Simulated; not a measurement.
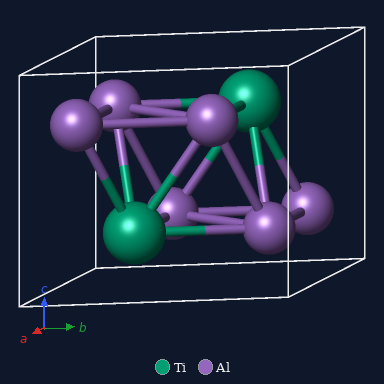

System: TiAl₃, space group P6_3/mmc (No. 194) (cell built by us, not taken from a database). The picture shows the cell.

Input of the run:
```
crystal:
  lattice:
    - [5.5856556385, -2.89e-08, 0.0]
    - [-2.7928277942, 4.8373196942, 0.0]
    - [0.0, 0.0, 4.7100047894]
  atoms:
    - { symbol: Ti, position: [0.3333333333, 0.6666666667, 0.75] }
    - { symbol: Ti, position: [0.6666666667, 0.3333333333, 0.25] }
    - { symbol: Al, position: [0.8342902707, 0.6685805414, 0.75] }
    - { symbol: Al, position: [0.1657097293, 0.3314194586, 0.25] }
    - { symbol: Al, position: [0.3314194586, 0.1657097293, 0.75] }
    - { symbol: Al, position: [0.6685805414, 0.8342902707, 0.25] }
    - { symbol: Al, position: [0.1657097293, 0.8342902707, 0.25] }
    - { symbol: Al, position: [0.8342902707, 0.1657097293, 0.75] }
basis:
  ecutwfc: 420
kpoints:
  mp_grid: { grid: [12, 12, 8] }
hamiltonian:
  xc: pbe
scf:
  occupations: { method: fermi_dirac, width: 0.15 }
output:
  eigenvalues: true
phonons:
  method: dfpt
  eigenvectors: true
  qmesh: [2, 2, 2]
  temperatures: { t_max: 1000, t_step: 100 }
  qpath:
    path:
      - [[0.0, 0.0, 0.0], [0.5, 0.0, 0.0], [0.33333333, 0.33333333, 0.0], [0.0, 0.0, 0.0], [0.0, 0.0, 0.5], [0.5, 0.0, 0.5], [0.33333333, 0.33333333, 0.5], [0.0, 0.0, 0.5]]
      - [[0.5, 0.0, 0.5], [0.5, 0.0, 0.0]]
      - [[0.33333333, 0.33333333, 0.5], [0.33333333, 0.33333333, 0.0]]
    npoints: 8
```

Command:
```bash
dft run input.yaml --threads 4 --pin off --max-ram 8192MiB --backend cpu --events-out ev --progress --plain --runs-dir out
```

Method: harmonic phonon frequencies at the irreducible points of a q mesh with atoms at rest in the given cell, q in fractions of the reciprocal cell vectors, no long-range term at q = 0, imaginary frequencies are negative, the first points where there are many; plane waves with PAW datasets. Level: PBE, no spin polarisation.

wave cutoff 420 eV; k mesh 12×12×8; occupations Fermi–Dirac; smearing width 0.15 eV; pressure 0 GPa; phonon method linear response; q mesh 2×2×2.

Describe the result: the phonon frequencies at several wave vectors (in fractions of the reciprocal vectors of the given cell).

No frequency is imaginary, so the structure is stable to these displacements at the wave vectors computed. The highest mode among the wave vectors computed lies at 351.9 cm⁻¹, at (0 0 −0.5).

```csv
at,frequency (cm⁻¹)
(0 0 0),0.0
(0 0 0),0.0
(0 0 0),0.0
(0 0 0),117.8
(0 0 0),164.8
(0 0 0),164.8
(0 0 0),195.4
(0 0 0),195.4
(0 0 0),203.9
(0 0 0),203.9
(0 0 0),232.1
(0 0 0),236.9
(0 0 0),249.4
(0 0 0),249.4
(0 0 0),264.7
(0 0 0),264.7
(0 0 0),271.3
(0 0 0),309.3
(0 0 0),313.8
(0 0 0),331.6
(0 0 0),337.3
(0 0 0),337.3
(0 0 0),345.2
(0 0 0),345.2
(0 0 -0.5),119.6
(0 0 -0.5),119.6
(0 0 -0.5),119.6
(0 0 -0.5),119.6
(0 0 -0.5),204.9
(0 0 -0.5),204.9
(0 0 -0.5),210.4
(0 0 -0.5),210.4
(0 0 -0.5),210.4
(0 0 -0.5),210.4
(0 0 -0.5),233.9
(0 0 -0.5),233.9
(0 0 -0.5),233.9
(0 0 -0.5),233.9
(0 0 -0.5),238.0
(0 0 -0.5),238.0
(0 0 -0.5),256.6
(0 0 -0.5),256.6
(0 0 -0.5),337.2
(0 0 -0.5),337.2
(0 0 -0.5),351.9
(0 0 -0.5),351.9
(0 0 -0.5),351.9
(0 0 -0.5),351.9
(0 -0.5 0),112.4
(0 -0.5 0),124.1
(0 -0.5 0),124.3
(0 -0.5 0),162.0
(0 -0.5 0),173.2
(0 -0.5 0),198.1
(0 -0.5 0),202.6
(0 -0.5 0),207.6
(0 -0.5 0),212.1
(0 -0.5 0),215.1
(0 -0.5 0),231.3
(0 -0.5 0),251.0
```
(the first 60 of 96 rows)

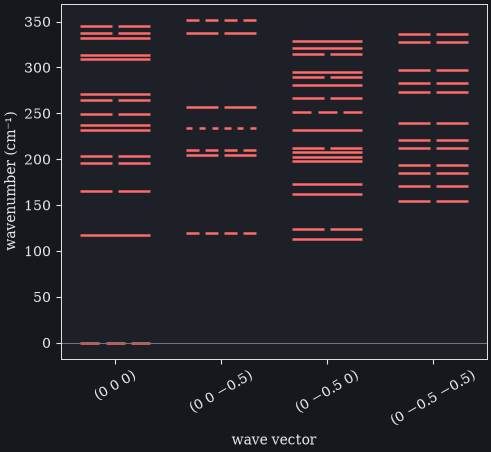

Imaginary frequencies are drawn as negative.

Limits of the calculation: metal sensitive to the k mesh.

Time and hardware: the PBE phonon run behind this took 11 min of wall time on 4 threads of AMD EPYC 7R43 (Zen 3), with a peak memory of 3.4 GiB. The host was shared with other jobs. The program was a development build.
